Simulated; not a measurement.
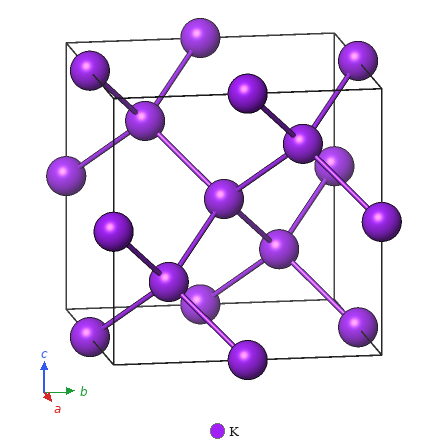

System: K, space group Fd-3m (No. 227). The picture shows the conventional cell.

Structure:
```cif
data_structure
_symmetry_space_group_name_H-M 'P 1'
_symmetry_Int_Tables_number 1
_cell_length_a 7.1821
_cell_length_b 7.1821
_cell_length_c 7.1821
_cell_angle_alpha 60.000
_cell_angle_beta 60.000
_cell_angle_gamma 60.000
_cell_volume 261.96
loop_
_atom_site_label
_atom_site_type_symbol
_atom_site_fract_x
_atom_site_fract_y
_atom_site_fract_z
_atom_site_occupancy
K1 K 0.12500 0.12500 0.12500 1
K2 K 0.87500 0.87500 0.87500 1
```

Input of one of the runs behind the figure:
```
crystal:
  lattice:
    - [0.0, 5.0098438125, 5.0098438125]
    - [5.0098438125, 0.0, 5.0098438125]
    - [5.0098438125, 5.0098438125, 0.0]
  atoms:
    - { symbol: K, position: [0.125, 0.125, 0.125] }
    - { symbol: K, position: [0.875, 0.875, 0.875] }
hamiltonian:
  xc: blyp
  pseudopotentials:
    kind: paw
    paw:
      K: "pseudopotentials/K.paw"
basis:
  ecutwfc: 420
  fft_grid_basis: typed
kpoints:
  mp_grid: { grid: [6, 6, 6], shift: [0, 0, 0] }
magnetization:
  spin_polarized: false
scf:
  occupations: { method: fermi_dirac, width: 0.1 }
  lower_state_search: "off"
output:
  stress: true
```

Method: plane-wave DFT, scalar-relativistic PAW made under PBE with cores redone for the functional, no dispersion; the given relaxed cell is scaled uniformly, energy at zero smearing counts from the unscaled cell, pressure at the given Fermi-Dirac smearing is positive in compression. Level: BLYP, no spin polarisation.

wave cutoff 420 eV; smearing width 0.1 eV; k mesh 6×6×6.

V(given) is 130.98 Å³/atom.

Predict the energy change per atom against V/V(given). The V/V(given) takes the values 0.88, 0.92, 0.96, 1.00, 1.04, 1.08, 1.12.

A third-order Birch–Murnaghan fit gives V0 = 133.89 Å³/atom, B0 = 0.941 GPa and B′ = 3.4. The energy change per atom is 9.25 meV at V/V(given) 0.88 and 2.95 meV at 1.12; the lowest computed point is at V/V(given) 1.04 (−0.08 meV), in a single well.

```
V/V(given)  energy change per atom (meV)
      0.88                          9.25
      0.92                          4.39
      0.96                          1.40
      1.00                          0.00
      1.04                         -0.08
      1.08                          0.97
      1.12                          2.95
```

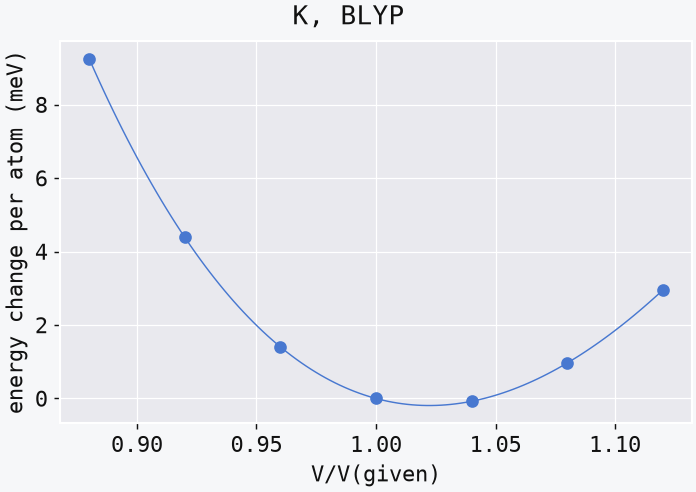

Time and hardware: 7 timed runs behind this (BLYP equation of state; inputs of 2 atoms) took 1.3 to 2.5 s of wall time each (median 1.7 s), on 2 threads (processor not recorded). The program was a development build.
